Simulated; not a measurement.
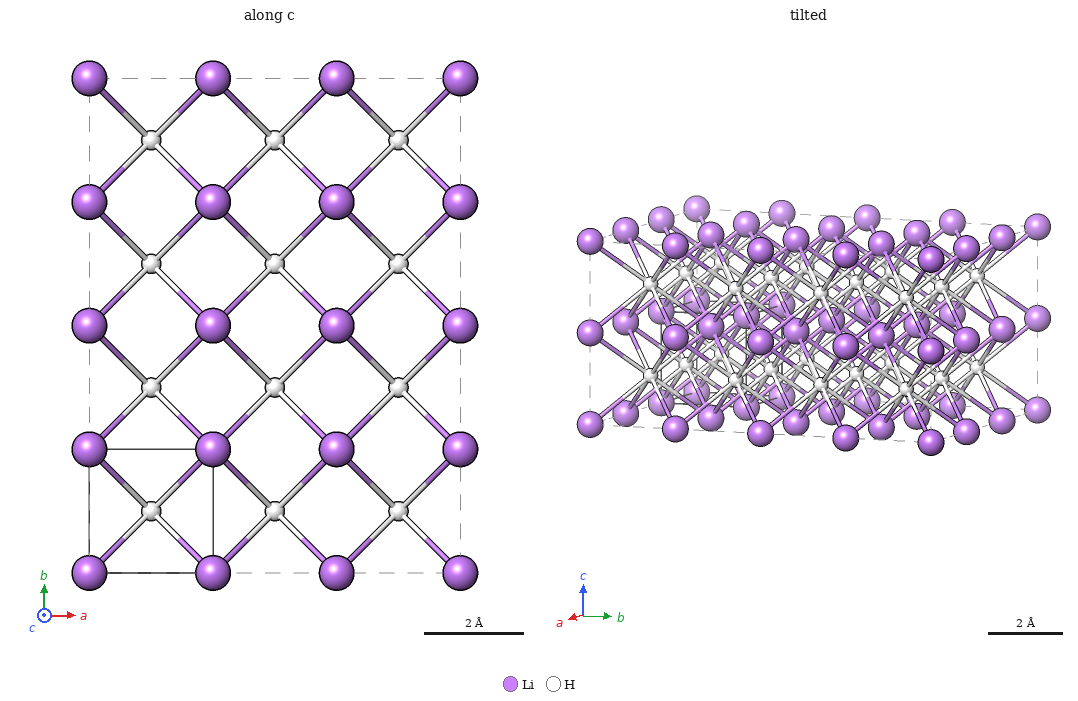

Ball-and-stick drawing of the structure, looking along the c axis and slightly off an axis. Solid lines give the conventional unit cell, repeated here 3×4×2 times.

LiH, space group Pm-3m (No. 221), a = 2.50 Å, b = 2.50 Å, c = 2.50 Å, α = 90.00°, β = 90.00°, γ = 90.00°.

The numbers come from G0W0 on LDA, plane waves, PAW, using a plane-wave cutoff of 420 eV, a 6×6×6 grid in reciprocal space, no spin polarisation.

What is the band gap, if any?

Answer. A semiconductor with a GW gap of 1.98 eV on the k-mesh; by the Kohn–Sham levels that the GW step starts from, with a gap of 0.35 eV, indirect; the smallest direct gap is 3.84 eV.

Source of the structure: a structure type filled with these elements by a generator (whether the compound takes this form wasn't checked). Earlier steps of the study may have refined or changed the cell and positions. It was the input of a calculation with the program.

The run behind this (2 atoms in its input) took 3.1 s of wall time on 2 threads of Arm Neoverse V2, with a peak memory of 0.27 GiB. The host was shared, so the time is rough. The program was a development build.
